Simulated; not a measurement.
# Run report: MoTe2, single-point calculation

MoTe2 (slab, 6 atoms in the cell), computed with DFT PBE+D3(BJ), scalar-relativistic, plane waves, PAW, PAW set soft_1, no spin polarisation.

Figures and captions count atoms from 1; the log counts them from 0 in places.

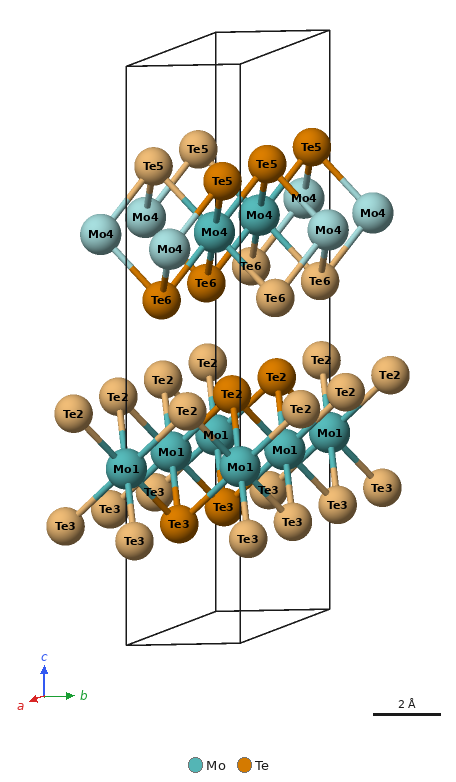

The structure as given in the input (ball-and-stick view of the 2 × 1 repeat of the cell, with the vacuum cut short, seen slightly off an axis; neighbours outside the cell are drawn fainter; atoms are numbered from 1 in the order of the input). An atom can appear more than once, as a periodic image. Near neighbours in the periodic cell (some may lie outside the picture): Mo has 6 Te at 2.74 Å; Te has 3 Mo at 2.74 Å.

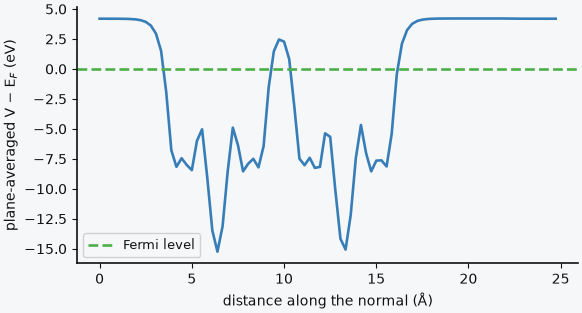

Plane average of the electrostatic potential energy of an electron across the cell, from the Fermi level. The vacuum level lies 4.21 eV above the Fermi level.

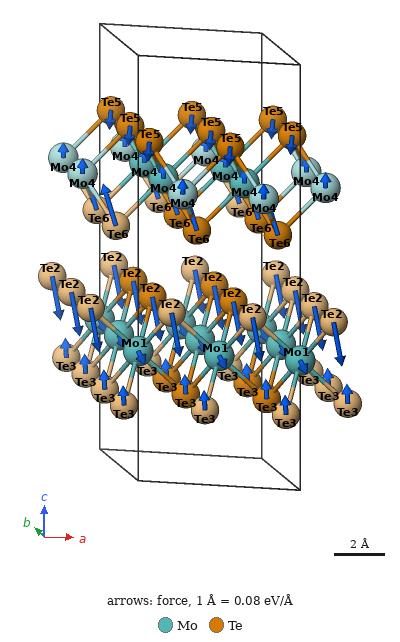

Forces on the atoms as blue arrows (ball-and-stick view of the 2 × 2 repeat of the cell, with the vacuum cut short, seen slightly off an axis; neighbours outside the cell are drawn fainter; atoms are numbered from 1 in the order of the input). The largest act on Te2, Te6 (0.15 eV/Å); Te3, Te5 (0.07 eV/Å); Mo1, Mo4 (0.05 eV/Å). The geometry is not a stationary point of this energy.

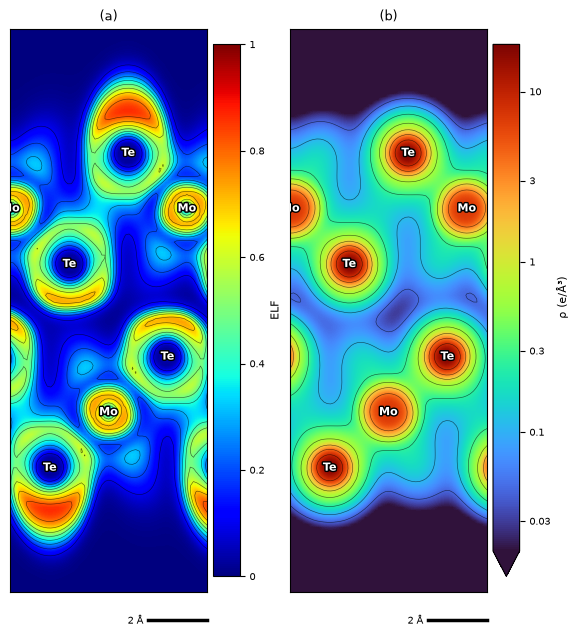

(a) ELF; (b) valence electron density on the (110) plane of the calculation cell, a cut from vacuum to vacuum. Atoms in the plane: Mo and Te. Te–Mo (2.73 Å): ρ is about 0.42 e/Å³ halfway; the ELF is about 0.45 at the midpoint. The density dies away to nearly zero in the vacuum. The strong features right at Mo lie inside the PAW spheres (semicore, d or f shells) and say nothing about bonding. In a PAW calculation such maps are meaningful between the atoms, not at the nuclei.

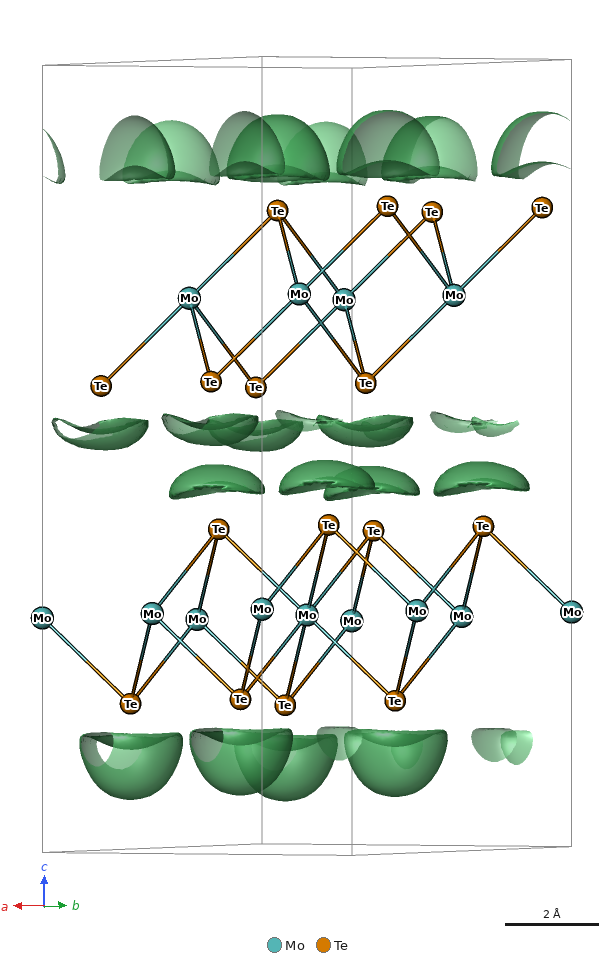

Isosurface of the ELF at 0.65 (green), seen at an oblique angle. Core shells and regions of very low density are left out. Sticks mark near contacts. Along the contacts the grid gives the following. Te–Mo (2.73 Å): the ELF is about 0.45 at the midpoint.

The input that produced these results follows, with the program's output.

## The input
```yaml
crystal:
  lattice:
    - [3.4444289661, 0.0, 0.0]
    - [-1.7222144831, 2.9829629862, 0.0]
    - [0.0, 0.0, 25.0106133632]
  atoms:
    - { symbol: Mo, position: [0.0, 0.0, 0.2549978782] }
    - { symbol: Te, position: [0.3333333333, 0.6666666667, 0.3300721402] }
    - { symbol: Te, position: [0.6666666667, 0.3333333333, 0.1799236162] }
    - { symbol: Mo, position: [1.4444444444, 0.5555555556, 0.5302932731] }
    - { symbol: Te, position: [1.1111111111, -0.1111111111, 0.6053675351] }
    - { symbol: Te, position: [0.7777777778, 0.2222222222, 0.4552190111] }
basis:
  ecutwfc: 420
kpoints:
  mp_grid: { grid: [12, 12, 1] }
hamiltonian:
  xc: pbe
  pseudopotentials: { kind: paw, paw: { folder: soft_1 } }
  dispersion: d3bj
scf:
  occupations: { method: gaussian, width: 0.1 }
output:
  forces: true
  eigenvalues: true
  write_density: true
  write_potential: true
  elf: true
  volumetric_format: npy
efield:
  axis: 3
  dipole_correction: true
  ramp_width: 0.04
```

Launched with:
```bash
dft run input.yaml --threads 2 --pin off --max-ram 6144MiB --backend cpu --events-out ev --progress --plain --runs-dir out
```

## Output
```
Engine: dft, x86_64-unknown-linux-gnu
Pseudopotentials: kind: paw
Pseudopotential: Mo, paw, valence charge 14, recommended cutoff 420 eV (normal), [file]
Pseudopotential: Te, paw, valence charge 16, recommended cutoff 420 eV (normal), [file]
Functional definition: PBE
  parameter kappa = 0.804
  parameter beta = 0.06672455060314922
  exchange = pbe_x(kappa = kappa, mu = beta*pi^2/3)
  correlation = pbe_c(beta = beta)
Crystal: 6 atoms, lattice volume = 256.974 Å³
Basis set: ecut = 420 eV, 4991 PW (Γ), exchange–correlation on 48×48×360 points (8 copies of the dense FFT grid, shifted against one another)
Bands: 56, of which v1, the nominal top of the filled ones, is band 46 counted from 1 (45 counted from 0)
Symmetry: 2 space group operations
Space group: Cm (ITA 8), of the structure as read, at distance tolerance 6.4e-5 Å
k-points: 43 of 144 (time reversal used)
Non-local potential: Mo, projectors of the file, l = 0: 3, l = 1: 2, l = 2: 2, l = 3: 1
Non-local potential: Te, projectors of the file, l = 0: 2, l = 1: 2, l = 2: 2, l = 3: 1
PAW form: soft (Blöchl's): semilocal exchange-correlation on the pseudo side does not see the compensation charge
PAW one-centre angular grid: Mo, 590 points (default); XC on 64 Gauss nodes
PAW one-centre angular grid: Te, 590 points (default); XC on 64 Gauss nodes
Initial density: superposition of atomic densities (neutral atoms: chi_scale 0, normalization atom)
Initial wavefunctions: pseudopotential atomic-orbital guess
Functional: x = pbe(κ = 0.804, μ = 0.2195149727645171), c = pbe(β = 0.06672455060314922)
SCF iter   1: F=—  HF=-37836.910984 eV  |F-HF|=—  |Δ(HF+E_count)|=         —  Δρ=3.56e-2  dr2=4.43e0  ethr=3.10e-3  p=0.000 e·Å  D=3.94e-7 V/Å  ΔV_dip=-0.00 eV  dr2_dipole=1.89e-3  V_vac-E_F(+/−)=4.94/4.94 eV  ⟨swp⟩=10.7  Hψ=11065  notcnv=0
efield: sawtooth ramp at fractional position 0.8726 (placed from the atoms, in the widest stretch of the axis that holds none; the zero of the levels goes with the place), width 0.0400; the density the first Hamiltonian is built on has a dipole p = 0.000 e·Å; the dipole correction subtracts the counter field D = 3.94e-7 V/Å, which shifts the + side's vacuum level by -0.00 eV against the − side's; the planar-averaged density in the ramp window peaks in size at 2.9e-6 e/Å³
preconditioner: auto → LDOS  [metal: Δε(μ)=0.018 eV  Ē_g=7.668 eV  σ=0.100 eV  W_gap=0.10  n_scr=60 (ndim 8)  ℏωp=13.9 eV  f_vac=0.430  D(μ)=1.95/eV (n_scr^D=8)  β→1.0]
SCF iter   2: F=—  HF=-37836.607061 eV  |F-HF|=—  |Δ(HF+E_count)|=   3.04e-1  Δρ=3.21e-2  dr2=3.74e0  ethr=3.10e-3  p=-0.005 e·Å  D=-3.28e-3 V/Å  ΔV_dip=0.08 eV  dr2_dipole=3.22e-3  V_vac-E_F(+/−)=3.90/3.82 eV  ⟨swp⟩=3.0  Hψ=5446  notcnv=0  defer=132
SCF iter   3: F=—  HF=-37835.709685 eV  |F-HF|=—  |Δ(HF+E_count)|=   8.97e-1  Δρ=5.71e-3  dr2=1.50e-1  ethr=3.10e-3  p=-0.001 e·Å  D=-6.88e-4 V/Å  ΔV_dip=0.02 eV  dr2_dipole=9.45e-5  V_vac-E_F(+/−)=4.23/4.21 eV  ⟨swp⟩=2.8  Hψ=4754  notcnv=0  defer=132
SCF iter   4: F=—  HF=-37835.688406 eV  |F-HF|=—  |Δ(HF+E_count)|=   2.13e-2  Δρ=1.15e-3  dr2=1.07e-2  ethr=1.63e-4  p=-0.000 e·Å  D=-2.94e-4 V/Å  ΔV_dip=0.01 eV  dr2_dipole=1.71e-5  V_vac-E_F(+/−)=4.26/4.25 eV  ⟨swp⟩=2.0  Hψ=3737  notcnv=0  defer=134
SCF iter   5: F=—  HF=-37835.686695 eV  |F-HF|=—  |Δ(HF+E_count)|=   1.71e-3  Δρ=3.72e-4  dr2=6.39e-4  ethr=1.16e-5  p=-0.001 e·Å  D=-9.13e-4 V/Å  ΔV_dip=0.02 eV  dr2_dipole=2.82e-6  V_vac-E_F(+/−)=4.21/4.19 eV  ⟨swp⟩=3.0  Hψ=4821  notcnv=0  defer=134
SCF iter   6: F=—  HF=-37835.686729 eV  |F-HF|=—  |Δ(HF+E_count)|=   3.39e-5  Δρ=1.03e-4  dr2=2.31e-5  ethr=6.95e-7  p=-0.001 e·Å  D=-6.91e-4 V/Å  ΔV_dip=0.02 eV  dr2_dipole=3.72e-7  V_vac-E_F(+/−)=4.21/4.19 eV  ⟨swp⟩=2.4  Hψ=3319  notcnv=0  defer=134
SCF iter   7: F=—  HF=-37835.686632 eV  |F-HF|=—  |Δ(HF+E_count)|=   9.68e-5  Δρ=3.03e-5  dr2=4.98e-6  ethr=2.51e-8  p=-0.001 e·Å  D=-7.91e-4 V/Å  ΔV_dip=0.02 eV  dr2_dipole=5.35e-7  V_vac-E_F(+/−)=4.21/4.19 eV  ⟨swp⟩=2.0  Hψ=3400  notcnv=0  defer=134
SCF iter   8: F=—  HF=-37835.686632 eV  |F-HF|=—  |Δ(HF+E_count)|=   3.20e-7  Δρ=7.51e-6  dr2=2.47e-7  ethr=5.42e-9  p=-0.001 e·Å  D=-7.33e-4 V/Å  ΔV_dip=0.02 eV  dr2_dipole=8.56e-9  V_vac-E_F(+/−)=4.21/4.19 eV  ⟨swp⟩=2.0  Hψ=3374  notcnv=0  defer=134
SCF iter   9: F=-37835.686632 eV  HF=-37835.686632 eV  |F-HF|=1.11e-8  |Δ(HF+E_count)|=   5.77e-8  Δρ=2.53e-6  dr2=2.04e-8  ethr=1.09e-10  p=-0.001 e·Å  D=-7.38e-4 V/Å  ΔV_dip=0.02 eV  dr2_dipole=1.39e-9  V_vac-E_F(+/−)=4.21/4.19 eV  ⟨swp⟩=21.2  Hψ=19868  notcnv=0
SCF 1 converged in 9 iterations: F = -37835.686632 eV  dr2 = 2.04e-8
  greatest PAW one-centre occupation: 0.999 electrons in one spin orbital (limit 2), on the Mo atom at site 3 (counted from 0), in its partial waves of l = 0
WARN: The output density's exchange-correlation potential varies sharply where the density is thin. Do not read a vacuum level from v_tot or v_xc, or from such a field of the output density. On a cell that repeats whose density bears no net charge and no dipole along the vacuum's axis use v_es (v_loc + v_h of the components); under efield.dipole_correction with no amplitude use v_es + v_field, which holds any external_charges[].barrier, or the levels of the report's work_function block, which leave it out; under a non-zero efield.amplitude the vacuum is tilted and has no level; on a cell that repeats and bears such a dipole with no correction it is tilted too, and efield.dipole_correction with no amplitude gives each side of its ramp a level where efield: is served; in a cell that repeats whose density bears a net charge (total_charge, or a fill off its count) it is curved and has none; of a slab under crystal.periodic whose density bears no net charge use v_es, which has a level on each side, short of where the two are joined; of another it falls or rises all the way out and has none; of a slab beside external_charges read slab_vacuum_level instead, which it has where they leave it neutral. The grid or the basis barely resolves most such structure, and the values can differ between equally converged runs; as a rule a tighter scf.convergence.dr2_threshold does not remove it. Where the density itself ripples (under the LDA too) a higher basis.ecutwfc lessens it. The files hold the spikes' plane waves up to the density's cutoff. Files: v_tot_of_output_density and the like, and their columns of v_z.tsv (output.write_potential); v_xc_of_output_density and the like, and their columns of v_comp_z.tsv (output.write_potential_components). Measured: with its Gaussian average of σ = 0.25 Å subtracted twice, the exchange-correlation potential is over 0.1 eV at 3 of the grid points where the equally averaged density (valence and model cores) is under 1e-3 e/Å³, and 0.148 eV at the most among them, at an averaged density of 2.7e-8 e/Å³. The input density's (outcome.potential() and, of a run that writes arrays, v_tot and v_xc) is over 0.1 eV, so measured, at 7 points of its own thin density, 0.108 eV at the most. See output.write_potential in the manual, Limitations
SCF converged after 9 iterations
Free energy (F): -37835.686632 eV
Harris-Foulkes:  -37835.686632 eV  (|F-HF|=1.11e-8)
Internal energy: -37835.677265 eV  (E = F + TS)
E sigma→0 (E₀):  -37835.681948 eV
Entropy (-TS):   -0.009367 eV (-1.561 meV/atom)
Fermi energy:    5.802640 eV
Dipole field:    D = -0.000694 V/Å  (p = -0.000985 e·Å, saw-weighted, corrected)
Work function:   Φ+ = 4.2096 eV   Φ− = 4.1922 eV
Levels:          The Fermi level and band energies are counted from a zero that moves with the ramp; work functions are not
--- Per-component energies (eV) ---
  E_band       = -1802.655144
  E_kinetic    = 1536.574776
  E_local      = -77307.559803  (includes V_loc(G=0)·N_el)
  E_nonlocal   = 564.634607
  E_hartree    = 38078.976774
  E_xc         = -842.709337
  E_vxc        = -847.869625  (∫ρ·V_xc dr)
  E_paw        = -25111.055903  (= ΣΔE_a)
  E_vpaw       = -1906.408916  (= ΣTr[D̂ρ^β])
  E_aug_tail   = 0.000460  (compensation charges beyond the density's cutoff)
  E_efield     = 0.000000  (sawtooth field / dipole correction)
  E_vefield    = 0.000001  (∫n·V_field dr)
  E_ewald      = 25248.385193
  E_disp       = -2.924032  (pairwise vdW)
  E_smearing   = -0.009367  (= −TS)
  E_closure    = -0.000000  (closes the sum)
  Σ components = -37835.686632   (vs F -37835.686632, Δ=0.00e0)
--- Forces (eV/Å), atoms counted from 1 ---
  atom   1  Mo     0.02927031    -0.01689922    -0.04216723
  atom   2  Te     0.03476532    -0.02007177    -0.14224417
  atom   3  Te    -0.00423152     0.00244307     0.06667222
  atom   4  Mo     0.00062061    -0.00035831     0.05247982
  atom   5  Te    -0.00640057     0.00369537    -0.06670739
  atom   6  Te    -0.05402874     0.03119351     0.13196691
  max |Σ_I F_I| component: 4.58e-6 eV/Å
--- Band table (eV; the first three rows and the last of 43) ---
  k-point 0: bands = ["-55.4606", "-55.4458", "-31.4492", "-31.4476", "-31.4370", "-31.4369", "-31.4356", "-31.4350", "-31.4213", "-31.4212", "-31.3833", "-31.3813", "-31.3729", "-31.3713", "-31.3650", "-31.3566", "-31.3562", "-31.3553", "-31.3395", "-31.3391", "-31.3331", "-31.3164", "-29.6038", "-29.5990", "-29.4736", "-29.4672", "-29.4542", "-29.4462", "-7.8569", "-7.5394", "-7.0530", "-6.6953", "-0.4672", "0.4259", "2.2502", "3.4835", "3.4919", "3.5120", "3.5195", "3.6030", "4.2197", "5.1233", "5.1272", "5.1391", "5.1426", "5.1756", "7.3051", "7.4431", "7.5063", "7.6046", "9.3133", "9.3555", "9.4752", "9.4978", "9.5771", "9.7274"]
  k-point 1: bands = ["-55.4598", "-55.4450", "-31.4489", "-31.4459", "-31.4376", "-31.4351", "-31.4351", "-31.4335", "-31.4218", "-31.4194", "-31.3842", "-31.3819", "-31.3742", "-31.3718", "-31.3640", "-31.3574", "-31.3558", "-31.3557", "-31.3407", "-31.3395", "-31.3322", "-31.3156", "-29.5991", "-29.5942", "-29.4836", "-29.4704", "-29.4641", "-29.4495", "-7.7499", "-7.4323", "-6.9728", "-6.6233", "-0.3444", "0.5468", "2.1148", "3.0155", "3.5270", "3.5420", "3.5596", "3.8965", "4.2369", "4.8204", "4.9474", "5.0023", "5.0197", "5.2049", "7.0078", "7.0863", "7.4610", "7.5252", "8.7146", "8.9779", "9.3248", "9.4237", "9.4574", "9.6229"]
  k-point 2: bands = ["-55.4576", "-55.4428", "-31.4488", "-31.4408", "-31.4390", "-31.4352", "-31.4301", "-31.4284", "-31.4230", "-31.4144", "-31.3871", "-31.3834", "-31.3777", "-31.3730", "-31.3623", "-31.3597", "-31.3566", "-31.3536", "-31.3438", "-31.3404", "-31.3299", "-31.3132", "-29.5865", "-29.5815", "-29.5131", "-29.4935", "-29.4768", "-29.4562", "-7.4363", "-7.1198", "-6.7382", "-6.4141", "0.0029", "0.8829", "1.8048", "2.4359", "3.4436", "3.5911", "3.6151", "3.6374", "3.9698", "4.2101", "4.5279", "4.7927", "4.8159", "5.0018", "6.4630", "6.6161", "7.3478", "7.4533", "7.9386", "8.0055", "8.9936", "9.1345", "9.8117", "9.9873"]
  k-point 42: bands = ["-55.4484", "-55.4336", "-31.4572", "-31.4459", "-31.4392", "-31.4238", "-31.4221", "-31.4098", "-31.4073", "-31.4005", "-31.3941", "-31.3886", "-31.3883", "-31.3785", "-31.3682", "-31.3605", "-31.3528", "-31.3521", "-31.3442", "-31.3429", "-31.3200", "-31.3034", "-29.6313", "-29.6105", "-29.5327", "-29.5276", "-29.5066", "-29.4873", "-5.6947", "-5.4125", "-5.1891", "-4.9483", "-0.7778", "-0.5508", "0.2773", "0.6021", "1.4569", "2.1270", "2.9489", "2.9694", "3.0579", "3.6900", "3.7677", "4.2958", "5.1281", "5.4198", "6.6527", "6.7018", "6.7243", "7.0458", "8.4933", "8.5733", "9.0024", "9.0363", "9.4939", "10.2788"]
```

## Results in brief

```tsv
quantity	value
outcome	converged
electrons treated	92
free energy	−37835.6866 eV
work function, top face	4.21 eV
work function, bottom face	4.19 eV
Fermi energy	5.803 eV
gap on the k-point mesh	none (metallic)
work function (upper face)	4.21 eV
largest force (length of the vector)	0.148 eV/Å
hardware	2 threads of AMD EPYC (Zen 5), 32 GiB of memory available, shared host
wall time	14 s (CPU time 28 s)
peak memory	0.81 GiB
```

## Notes

Warnings of the run: the exchange-correlation potential is rough where the density is thin.
